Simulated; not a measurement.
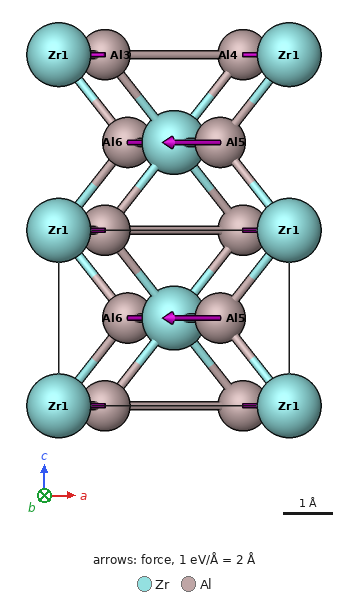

Starting geometry of a crystal of ZrAl2 (built on the marcasite_58 type) (coarse preliminary run) with the computed forces as purple arrows. The picture is a ball-and-stick view of the cell of the calculation, repeated 1 × 1 × 2 with one cell outlined, seen along the b axis.

Case: marcasite type (Pnnm, No. 58).

Method: DFT PBE, scalar-relativistic, plane waves, PAW.

Input
```yaml
crystal:
  lattice:
    - [4.7669103814, 0.0, 0.0]
    - [0.0, 5.8179773331, 0.0]
    - [0.0, 0.0, 3.631972577]
  atoms:
    - { symbol: Zr, position: [0.0, 0.0, 0.0] }
    - { symbol: Zr, position: [0.5, 0.5, 0.5] }
    - { symbol: Al, position: [0.2004, 0.3787, 0.0] }
    - { symbol: Al, position: [0.7996, 0.6213, 0.0] }
    - { symbol: Al, position: [0.7004, 0.1213, 0.5] }
    - { symbol: Al, position: [0.2996, 0.8787, 0.5] }
basis:
  ecutwfc: 420
kpoints:
  mp_grid: { grid: [4, 4, 6] }
hamiltonian:
  xc: pbe
scf:
  occupations: { method: gaussian, width: 0.1 }
  lower_state_search: "off"
output:
  forces: true
  stress: true
  eigenvalues: true
relax:
  adjacent_minimum: "off"
  f_tol: 0.04
  max_steps: 70
  cell: { stress_tol: 0.4 }
```

Command:
```bash
dft run input.yaml --threads 1 --pin off --max-ram 2560MiB --backend cpu --events-out ev --progress --plain --runs-dir out
```

Question: Is this structure relaxed? If not, where do the atoms go?

Answer: It isn't relaxed: the largest force vector, on Al atoms, is 0.68 eV/Å. The final displacements have little in common with the starting forces (cosine between the two patterns 0.04). The largest moves relative to the cell, 0.66 Å, are those of Al3, Al4, Al5 and Al6. Al3 goes along [1 3 0]. Zr stays in place. The drawn cell changes as follows: a 4.767 → 5.467 Å (+14.7 %), b 5.818 → 4.997 Å (−14.1 %), c 3.632 → 4.994 Å (+37.5 %); the volume changes by +35.4 %. Some distances before and after: Zr1–Al3 3.739 → 2.845 Å, Zr1–Al3 (another image) 2.401 → 2.845 Å, Al3–Al4 3.186 → 2.745 Å, Zr1–Al5 2.416 → 2.849 Å. New near contacts form: Zr1–Al3 (3.74 → 2.84 Å), Zr1–Al4 (3.74 → 2.84 Å), Zr2–Al5 (3.74 → 2.84 Å), Zr2–Al6 (3.74 → 2.84 Å). Bond angles that change, for instance: Zr1–Al3–Al4 103.0° → 61.4°, Al5–Zr1–Al5 97.5° → 122.4°, Zr2–Al3–Zr2 97.5° → 122.4°. The space group (tolerance 0.01 Å) goes from Pnnm (No. 58) to Immm (No. 71). After 12 accepted moves (14 points after the start) the energy has fallen by 1460 meV per atom. The largest force component goes from 0.61 to 0.011 eV/Å. The pressure goes from 42.69 to 0.00 GPa. At 2 points the geometry stayed and the basis and grid were re-selected for the new cell (energy shift of 34.8 meV per atom at most each time).

Cost: the PBE cell relaxation behind this (6 atoms in its input) took 92 s of wall time on one thread (processor not recorded). The program was a development build.
